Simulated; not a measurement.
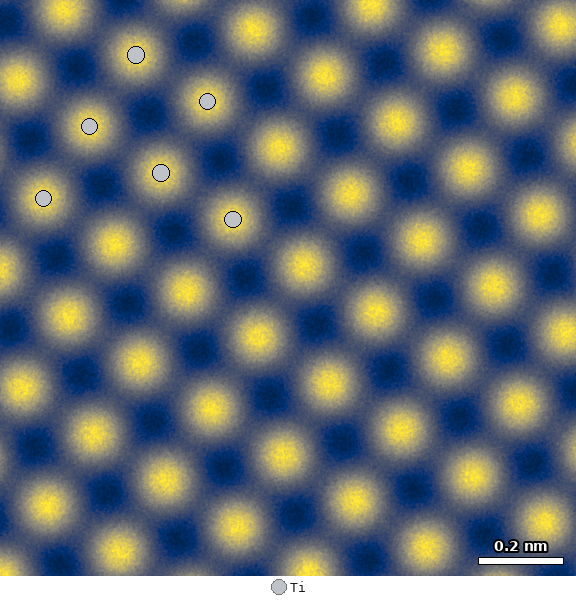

Z-contrast image of Ti (Fm-3m, No. 225) along [001]. Simulated incoherent Z contrast: every atom adds Z^1.7 spread by a probe of 1.30 Å full width; channelling and multiple scattering are left out. The probe carries 15 % of its weight in a tail 2.5 times as wide. Shot noise was added. Model: the input geometry of an electronic-structure calculation (not necessarily at equilibrium); the starting structure was generated, so it need not be a known form of this composition.

Coloured dots in one corner mark the columns of the model.

**What can be read from this image?**

The columns repeat on a square net with a repeat of 2.07 Å (plane group p4mm). All columns are alike (Ti). The shortest distance between visible columns is 2.07 Å in projection. Along the beam the structure repeats every 4.15 Å (by the cell; the image doesn't show it).

Cost: the run behind this took 1.5 s on 2 threads (processor not recorded). The program was a development build.
